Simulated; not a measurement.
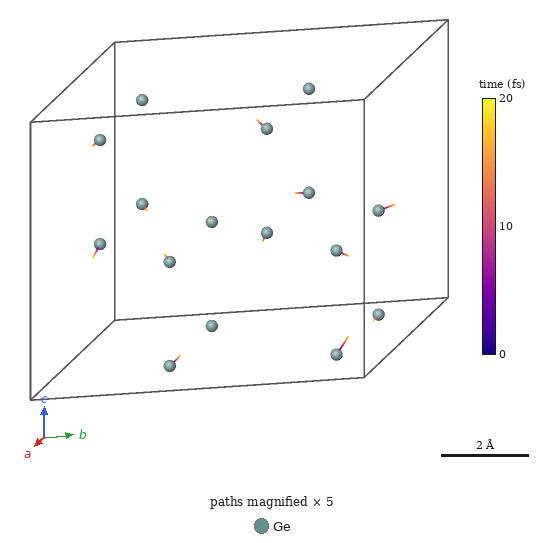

First-principles dynamics of a 16-atom cell of Ge (built on the lonsdaleite (2H) type), 20 fs long. Lines trace each atom's path, coloured by time; spheres stand at the starting positions. The excursions are magnified 5 times. Seen slightly off an axis in the simulation cell.

Theory: DFT, PBE, plane waves, PAW. Run with plane-wave cutoff 420 eV; k-point mesh 3 × 3 × 2; Fermi-Dirac smearing 0.039 eV; Nosé-Hoover thermostat (NVT); set temperature 450 K; time step 1 fs.

### Describe the motion.

In the second half of the run the atoms are, in the root-mean-square, this far from where they began (common drift taken out): Ge 0.05 Å. The run lasts only 20 fs, too short to tell vibration from diffusion. The mean temperature in the second half is 316 K (standard deviation 46 K). The temperature is still falling (416 K in the second quarter, 272 K in the last), so the run isn't equilibrated. The potential energy still changes at the end, so equilibrium isn't shown. The potential energy in the second half lies on average 16.3 meV per atom above the first frame.

The PBE dynamics run behind this (16 atoms in its input) took 5.7 min of wall time on 4 threads of Arm Neoverse N1, with a peak memory of 1.5 GiB. Launch command: `dft run input.yaml --threads 4 --pin off --max-ram 3686MiB --backend cpu --events-out ev --progress --plain --runs-dir out`. The host was shared, so the time is rough. The program was a development build.
